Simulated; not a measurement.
**How much does Si in Al(100), 2x2 scatter?**

Wanted: the reflection from a plane of defects, Si in Al(100), 2x2, and the resistivity it implies.

Method: plane-wave DFT, PBE, PAW files; ballistic transport by layer matching (Landauer), zero bias; PAW set soft_1, in the first sound run; inputs show where later runs differ.

### Step 1. Set-up

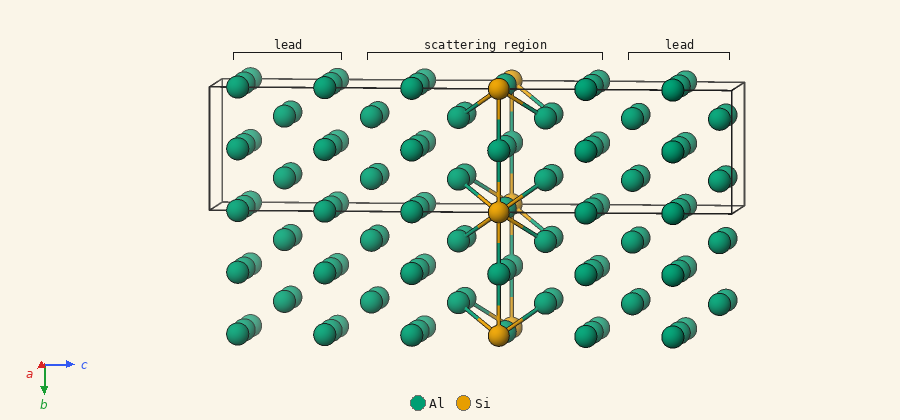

The starting structure, seen from the side, with the c axis across the page (aluminium teal, silicon orange). 1×2×1 cells are drawn. Some periodic images of atoms are drawn too.

The cell holds 48 atoms: 47 Al and 1 Si. Its edges and angles: a = 5.725 Å, b = 5.725 Å, c = 24.288 Å, α = 90.0°, β = 90.0°, γ = 90.0°. It derives from Al. Regions: lead, 24 atoms (24 Al); scattering region, 24 atoms (23 Al and 1 Si). The structure is stacked along c, and the current runs across the ab planes.

### Step 2. Transmission at ideal sites

The defect sits in one plane of the supercell, all atoms on ideal sites; the layers about the cell's end are the lead. The mesh across the current, 10×10, is finer than the density's, because channels open and close sharply across the zone. Energies from -0.1 to 0.1 eV in steps of 0.05 eV are too few for the program's thermal sum, so it prints no conductance; for a metal the transmission near the Fermi level serves, at a fraction of the cost.

Input file input.yaml:

```yaml
crystal:
  lattice:
    - [5.7246940741, 0.0, 0.0]
    - [0.0, 5.7246940741, 0.0]
    - [0.0, 0.0, 24.28782]
  atoms:
    - { symbol: Al, position: [0.0, 0.0, 0.0416666667] }
    - { symbol: Al, position: [0.0, 0.5, 0.0416666667] }
    - { symbol: Al, position: [0.5, 0.0, 0.0416666667] }
    - { symbol: Al, position: [0.5, 0.5, 0.0416666667] }
    - { symbol: Al, position: [0.25, 0.25, 0.125] }
    - { symbol: Al, position: [0.25, 0.75, 0.125] }
    - { symbol: Al, position: [0.75, 0.25, 0.125] }
    - { symbol: Al, position: [0.75, 0.75, 0.125] }
    - { symbol: Al, position: [0.0, 0.0, 0.2083333333] }
    - { symbol: Al, position: [0.0, 0.5, 0.2083333333] }
    - { symbol: Al, position: [0.5, 0.0, 0.2083333333] }
    - { symbol: Al, position: [0.5, 0.5, 0.2083333333] }
    - { symbol: Al, position: [0.25, 0.25, 0.2916666667] }
    - { symbol: Al, position: [0.25, 0.75, 0.2916666667] }
    - { symbol: Al, position: [0.75, 0.25, 0.2916666667] }
    - { symbol: Al, position: [0.75, 0.75, 0.2916666667] }
    - { symbol: Al, position: [0.0, 0.0, 0.375] }
    - { symbol: Al, position: [0.0, 0.5, 0.375] }
    - { symbol: Al, position: [0.5, 0.0, 0.375] }
    - { symbol: Al, position: [0.5, 0.5, 0.375] }
    - { symbol: Al, position: [0.25, 0.25, 0.4583333333] }
    - { symbol: Al, position: [0.25, 0.75, 0.4583333333] }
    - { symbol: Al, position: [0.75, 0.25, 0.4583333333] }
    - { symbol: Al, position: [0.75, 0.75, 0.4583333333] }
    - { symbol: Si, position: [0.0, 0.0, 0.5416666667] }
    - { symbol: Al, position: [0.0, 0.5, 0.5416666667] }
    - { symbol: Al, position: [0.5, 0.0, 0.5416666667] }
    - { symbol: Al, position: [0.5, 0.5, 0.5416666667] }
    - { symbol: Al, position: [0.25, 0.25, 0.625] }
    - { symbol: Al, position: [0.25, 0.75, 0.625] }
    - { symbol: Al, position: [0.75, 0.25, 0.625] }
    - { symbol: Al, position: [0.75, 0.75, 0.625] }
    - { symbol: Al, position: [0.0, 0.0, 0.7083333333] }
    - { symbol: Al, position: [0.0, 0.5, 0.7083333333] }
    - { symbol: Al, position: [0.5, 0.0, 0.7083333333] }
    - { symbol: Al, position: [0.5, 0.5, 0.7083333333] }
    - { symbol: Al, position: [0.25, 0.25, 0.7916666667] }
    - { symbol: Al, position: [0.25, 0.75, 0.7916666667] }
    - { symbol: Al, position: [0.75, 0.25, 0.7916666667] }
    - { symbol: Al, position: [0.75, 0.75, 0.7916666667] }
    - { symbol: Al, position: [0.0, 0.0, 0.875] }
    - { symbol: Al, position: [0.0, 0.5, 0.875] }
    - { symbol: Al, position: [0.5, 0.0, 0.875] }
    - { symbol: Al, position: [0.5, 0.5, 0.875] }
    - { symbol: Al, position: [0.25, 0.25, 0.9583333333] }
    - { symbol: Al, position: [0.25, 0.75, 0.9583333333] }
    - { symbol: Al, position: [0.75, 0.25, 0.9583333333] }
    - { symbol: Al, position: [0.75, 0.75, 0.9583333333] }
kpoints:
  mp_grid: { grid: [4, 4, 1] }
hamiltonian:
  xc: pbe
  pseudopotentials: { kind: paw, paw: { folder: soft_1 } }
scf:
  occupations: { method: fermi_dirac, width: 0.1 }
output:
  transmission: { leads: [[0, 4]], kmesh: [10, 10], e_range: [-0.1, 0.1], de: 0.05 }
  write_potential: true
  write_density: true
  volumetric_format: npy
  elf: true
```

Command:

```sh
$ dft run input.yaml --threads 4 --pin off --max-ram 15360MiB --backend cpu --events-out ev --progress --plain --runs-dir out
```

Numbers of over 12 decimals in the logs are rounded to 6 here.

What it wrote:

```text
Engine: dft, aarch64-unknown-linux-gnu
Pseudopotentials: kind: paw
Pseudopotential: Al, paw, valence charge 3, recommended cutoff 420 eV (normal), soft_1/Al.paw
Pseudopotential: Si, paw, valence charge 4, recommended cutoff 420 eV (normal), soft_1/Si.paw
Functional definition: PBE
  parameter kappa = 0.804
  parameter beta = 0.066725
  exchange = pbe_x(kappa = kappa, mu = beta*pi^2/3)
  correlation = pbe_c(beta = beta)
Crystal: 48 atoms, lattice volume = 795.963 Å³
Basis set: ecut = 420 eV, 15629 PW (Γ)
Bands: 121, of which v1, the nominal top of the filled ones, is band 73 counted from 1 (72 counted from 0)
Symmetry: 16 space group operations
Space group: P4/mmm (ITA 123), of the structure as read, at distance tolerance 9.3e-5 Å
k-points: 6 of 16
Non-local potential: Al, projectors of the file, l = 0: 2, l = 1: 2, l = 2: 1
Non-local potential: Si, projectors of the file, l = 0: 2, l = 1: 2, l = 2: 1
PAW form: soft (Blöchl's): semilocal exchange-correlation on the pseudo side does not see the compensation charge
PAW one-centre angular grid: Al, 110 points (default); XC on 64 Gauss nodes
PAW one-centre angular grid: Si, 110 points (default); XC on 64 Gauss nodes
Initial density: superposition of atomic densities (chi_scale 0.1, normalization cell, long waves kept (reshape's long-wave potential 0.43 eV rms))
Initial wavefunctions: pseudopotential atomic-orbital guess
Functional: x = pbe(κ = 0.804, μ = 0.219515), c = pbe(β = 0.066725)
SCF iter   1: F=—  HF=-25901.999568 eV  |F-HF|=—  |Δ(HF+E_count)|=         —  Δρ=2.56e-2  dr2=1.39e2  ethr=3.10e-3  ⟨swp⟩=6.2  Hψ=3279  notcnv=0  defer=17
preconditioner: auto → Kerker (q_TF=auto, 2.054 Å⁻¹)  [metal: Δε(μ)=0.033 eV  Ē_g=6.752 eV  σ=0.100 eV  W_gap=0.08  n_scr=110 (ndim 8)  ℏωp=15.8 eV  f_vac=0.000  D(μ)=23.65/eV (n_scr^D=148)]
SCF iter   2: F=—  HF=-25899.669349 eV  |F-HF|=—  |Δ(HF+E_count)|=    2.33e0  Δρ=1.59e-2  dr2=3.03e1  ethr=3.10e-3  ⟨swp⟩=3.0  Hψ=924  notcnv=0  defer=51
SCF iter   3: F=—  HF=-25898.295610 eV  |F-HF|=—  |Δ(HF+E_count)|=    1.37e0  Δρ=3.07e-3  dr2=2.67e-1  ethr=3.10e-3  ⟨swp⟩=2.5  Hψ=1014  notcnv=0  defer=52
SCF iter   4: F=—  HF=-25898.252340 eV  |F-HF|=—  |Δ(HF+E_count)|=   4.33e-2  Δρ=2.93e-4  dr2=3.07e-2  ethr=1.84e-4  ⟨swp⟩=2.0  Hψ=782  notcnv=0  defer=66
SCF iter   5: F=—  HF=-25898.251910 eV  |F-HF|=—  |Δ(HF+E_count)|=   4.31e-4  Δρ=7.81e-5  dr2=2.53e-3  ethr=2.11e-5  ⟨swp⟩=1.0  Hψ=652  notcnv=0  defer=66
SCF iter   6: F=—  HF=-25898.251870 eV  |F-HF|=—  |Δ(HF+E_count)|=   3.96e-5  Δρ=1.23e-5  dr2=5.52e-5  ethr=1.74e-6  ⟨swp⟩=1.0  Hψ=652  notcnv=0  defer=66
SCF iter   7: F=—  HF=-25898.251893 eV  |F-HF|=—  |Δ(HF+E_count)|=   2.33e-5  Δρ=2.03e-6  dr2=1.21e-6  ethr=3.81e-8  ⟨swp⟩=1.5  Hψ=724  notcnv=0  defer=66
SCF iter   8: F=-25898.251893 eV  HF=-25898.251893 eV  |F-HF|=1.33e-8  |Δ(HF+E_count)|=   2.18e-8  Δρ=4.19e-7  dr2=1.43e-8  ethr=6.90e-11  ⟨swp⟩=17.7  Hψ=3289  notcnv=0
SCF 1 converged in 8 iterations: F = -25898.251893 eV  dr2 = 1.43e-8
  greatest PAW one-centre occupation: 0.663 electrons in one spin orbital (limit 2), on the Si atom at site 24 (counted from 0), in its partial waves of l = 0
transmission: 68 of 651 steps passed
transmission: 138 of 651 steps passed
[...]
transmission: 651 of 651 steps passed
SCF converged after 8 iterations
Free energy (F): -25898.251893 eV
Harris-Foulkes:  -25898.251893 eV  (|F-HF|=1.33e-8)
Internal energy: -25897.547283 eV  (E = F + TS)
E sigma→0 (E₀):  -25897.899588 eV
Entropy (-TS):   -0.704610 eV (-14.679 meV/atom)
Fermi energy:    7.796062 eV
--- Per-component energies (eV) ---
  E_band       = 504.335953
  E_kinetic    = 1093.471348
  E_local      = 473.813954  (includes V_loc(G=0)·N_el)
  E_nonlocal   = 490.872897
  E_hartree    = 13.458360
  E_xc         = -1825.614924
  E_vxc        = -1415.934430  (∫ρ·V_xc dr)
  E_paw        = -22572.449622  (= ΣΔE_a)
  E_vpaw       = -164.804072  (= ΣTr[D̂ρ^β])
  E_aug_tail   = -0.000059  (compensation charges beyond the density's cutoff)
  E_ewald      = -3571.099236
  E_smearing   = -0.704610  (= −TS)
  E_closure    = -0.000000  (closes the sum)
  Σ components = -25898.251893   (vs F -25898.251893, Δ=0.00e0)
--- Band table (eV; the first three rows and the last of 6) ---
  k-point 0: bands = [... 69 lower, 7.0664, 7.0664, 7.1853, 7.1853, 7.1982, 7.1982, 7.2031, 7.2047, ... 44 higher]
  k-point 1: bands = [... 69 lower, 7.4365, 7.4511, 7.4594, 7.4764, 7.4895, 8.0067, 8.1295, 8.2714, ... 44 higher]
  k-point 2: bands = [... 69 lower, 7.5453, 7.5534, 7.5595, 8.0784, 8.1435, 8.1689, 8.2039, 8.2273, ... 44 higher]
  k-point 5: bands = [... 69 lower, 8.0613, 8.0613, 8.0727, 8.0754, 8.6638, 8.6638, 8.7119, 8.7326, ... 44 higher]
--- Transmission ---
  basis      : 293 plane waves across, 31 finite elements along
  points     : 21, standing for a mesh of 10 x 10
  energies   : 5 from -0.100000 to 0.100000 eV about the Fermi level, 0.050000 eV apart; the leads are filled to 0.000000 eV, and channels, transmission and decay are at 0.000000 eV
  crystal 0  : Al4, at the sites [0, 4], period 2.0240 Å, over 22.26 Å; its Hamiltonian steps by up to 13.4 meV
    offset         : up to 0.0000 Å between an atom of the period and one for which it stands
    channels       : 6.130000e0 a spin
    conductance    : none, the energies end too early or step too widely for 300 K: set another output.transmission.e_range or a lower de, or, where they end at an eighth of basis.ecutwfc, a higher one
  junction   : crystal 0 to crystal 0, 1.33 to 23.59 Å
    transmission   : 5.751013e0 a spin
    conductance    : none, the energies end too early or step too widely for 300 K: set another output.transmission.e_range or a lower de, or, where they end at an eighth of basis.ecutwfc, a higher one
```

It took 4.7 min on 4 threads of Arm Neoverse V1, shared host; peak memory 2.4 GiB; 18 min of CPU time.

This run has no spin polarisation although its electron count is odd.

Numbers from this step:

| Item | Value |
| --- | --- |
| free energy | -25898.2519 eV |
| energy at zero smearing | -25897.8996 eV |
| Fermi energy | 7.796 eV |
| cell area | 32.77 Å² |
| transmission per spin nearest the Fermi level | 5.751 |
| open channels per spin nearest the Fermi level | 6.13 |
| step of the lead's potential | 13.4 meV |

Per spin. Transmission, zone mean against energy, zero at the Fermi level:

```tsv
energy (eV)	transmission, zone mean
-0.1000	5.76
-0.0500	5.83
0.0000	5.75
0.0500	5.79
0.1000	5.92
```

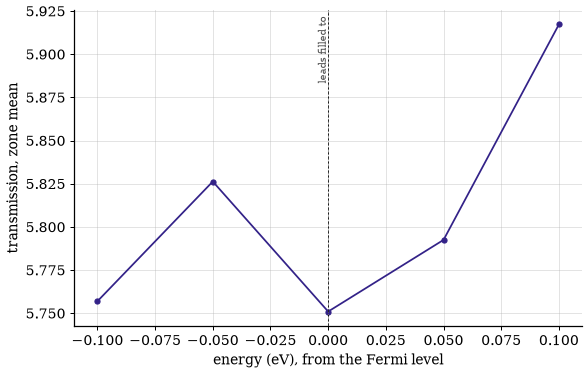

Transmission, zone mean against energy.

Per spin. The open channels, zone mean, lead by energy, zero at the Fermi level:

```tsv
energy (eV)	open channels, zone mean, lead
-0.1000	6.13
-0.0500	6.21
0.0000	6.13
0.0500	6.29
0.1000	6.37
```

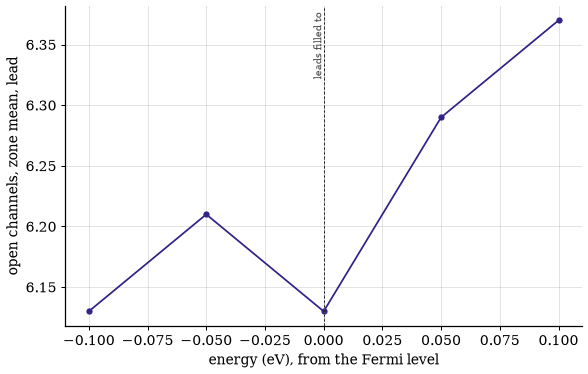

Open channels, zone mean, lead, plotted against energy.

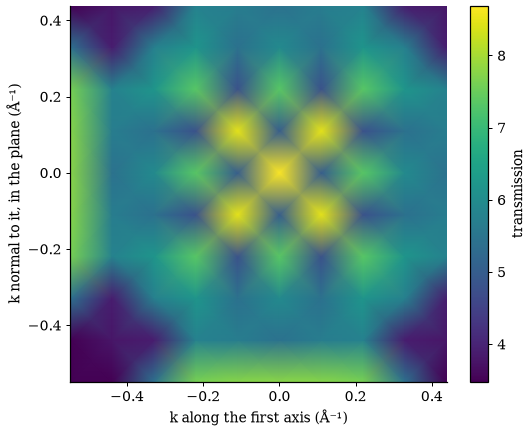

Transmission over k1 and k2. At 0.0000 eV from the Fermi level.

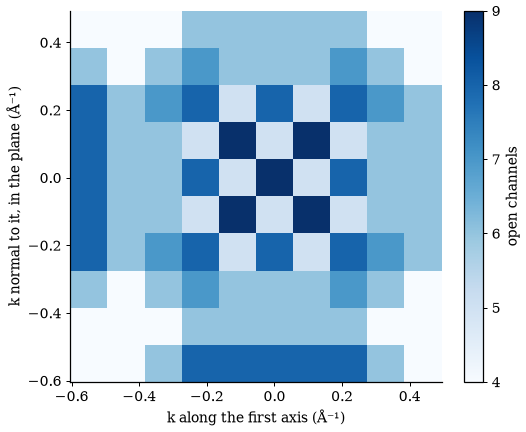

Open channels over k1 and k2. At 0.0000 eV from the Fermi level.

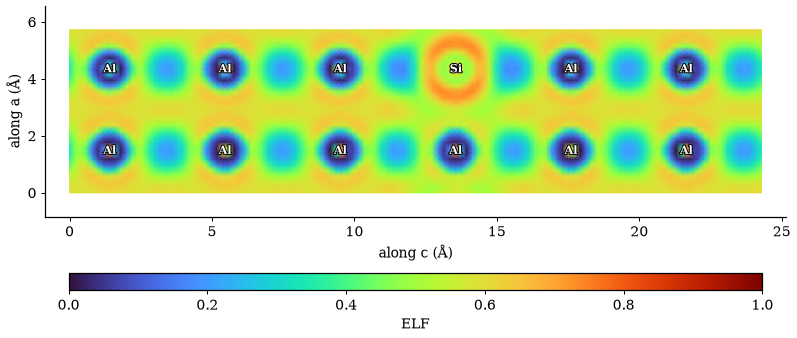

ELF in the ca plane at fractional y = 0.000, with atoms of Al and Si within 0.2 Å of it. It is the smooth field of the valence electrons, not physical close to the nuclei. The map starts off the cell's origin, so that atoms lie inside it.

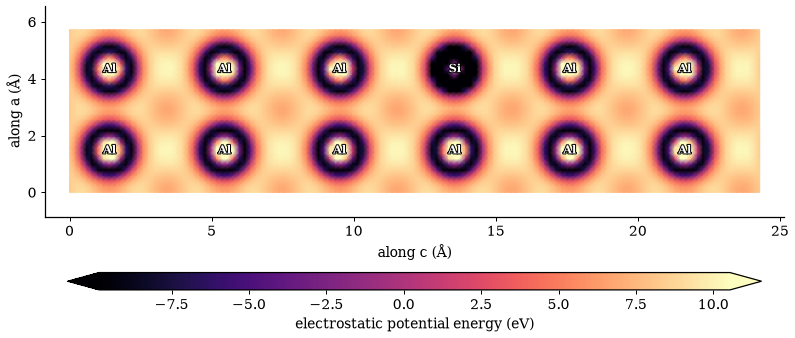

Electrostatic potential energy in the ca plane at fractional y = 0.000, with atoms of Al and Si within 0.2 Å of it. With pseudopotentials it is smooth inside the atoms' cores, unlike the true potential. The map starts off the cell's origin, so that atoms lie inside it.

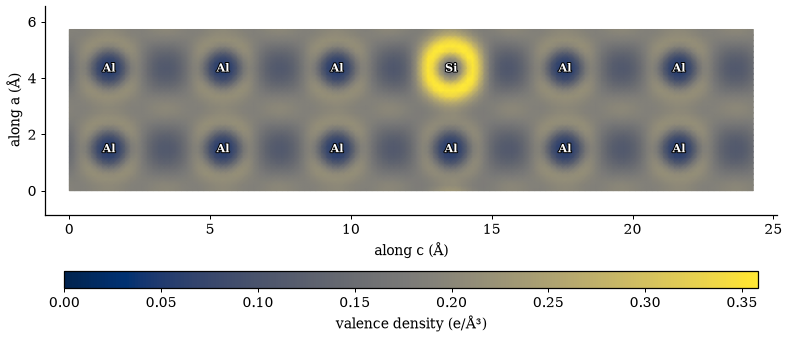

Valence density in the ca plane at fractional y = 0.000, with atoms of Al and Si within 0.2 Å of it. It is the smooth field of the valence electrons, not physical close to the nuclei. The map starts off the cell's origin, so that atoms lie inside it.

Over the solved energies the transmission per spin lies between 5.75 and 5.92, out of 6.23 channels of the lead on average (up to 6.37).

### Step 3. Resistance at ideal sites

This step: plane-wave DFT, PBE, PAW files; ballistic transport by layer matching (Landauer), zero bias; area resistance of the defect plane and resistivity an atomic per cent; PAW set soft_1.

This step gave:

```yaml
area_resistance: 0.04942 fΩ m²
t_over_the_leads_mean_channel_count: 0.9324
resistivity_per_at_scaled_from_this_dense_plane_with_the_factor_3_over_4_for_isotropic_scattering: 0.7324 µΩ cm
```

Averaged over the energies near the Fermi level, 93.2 % of the channels pass, which makes 0.0494 fΩ m².

By hand, with T and the leads' channels N averaged over the energies near the Fermi level: RA = A (h/2e²)(1/T − 1/N) = 32.77×10⁻²⁰ m² × 12 906 Ω × (1/5.790 − 1/6.21) = 0.0494 fΩ m². Per atomic per cent: RA × A / V_atom × 0.01 × 3/4 = 0.732 µΩ cm, with the host's V_atom = 16.58 Å³.

(Part 1 of 2 ends here.)

[Logs are printed without paths, hosts, clocks, repeated set-up lines and the standing remarks that a program may print on its own settings, such as how far it seeks lower states.]

[Hosts, paths, dates, database ids (printed as entryN), source tags and the programs' standing remarks are cut or masked in the printed files.]
